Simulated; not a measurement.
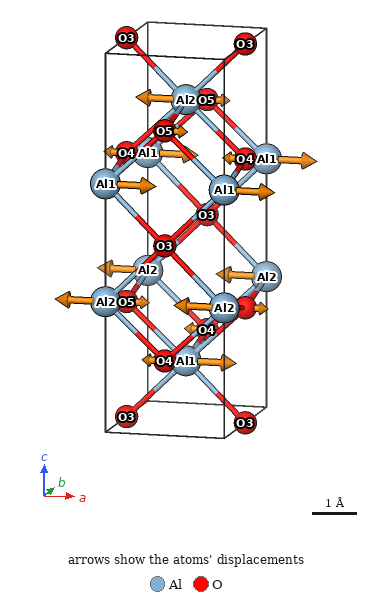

The lowest optical mode of a crystal of Al₂O₃ (a generated structure), space group Immm (No. 71), at the zone centre. The orange arrows give the relative displacements of the atoms. A ball-and-stick model of the conventional cell (2 times the calculation's cell), seen slightly off an axis. Lengths and directions refer to the drawn axes.

All numbers below come from an electronic-structure code, DFT PBE, scalar-relativistic, plane waves, PAW. Settings: plane-wave cutoff 420 eV; k-point mesh 10 × 10 × 10; occupations fixed; no spin polarisation.

Frequencies are those without the non-analytic (LO–TO) term.

> Is this crystal at a minimum with respect to the drawn distortion?

Yes: this softest mode has a real frequency, and so have all others here. That speaks for this wave vector alone: the rest of the zone wasn't checked in this run. This is the B₂g mode at 37.4 meV, the lowest optical level, Raman-active by symmetry. The O (2d) atoms stay at rest; all motion is along a; atoms of one kind move against one another, with no net shift of any sublattice; the kinetic energy is shared as Al 93 %, O 7 %.

The PBE phonon run behind this took 9.4 min (wall time) on one thread of Arm Neoverse V2, with a peak memory of 1.6 GiB. Command: `dft run input.yaml --threads 1 --pin off --max-ram 3072MiB --backend cpu --events-out ev --progress --plain --runs-dir out`. The host was shared, and the program was a development build.
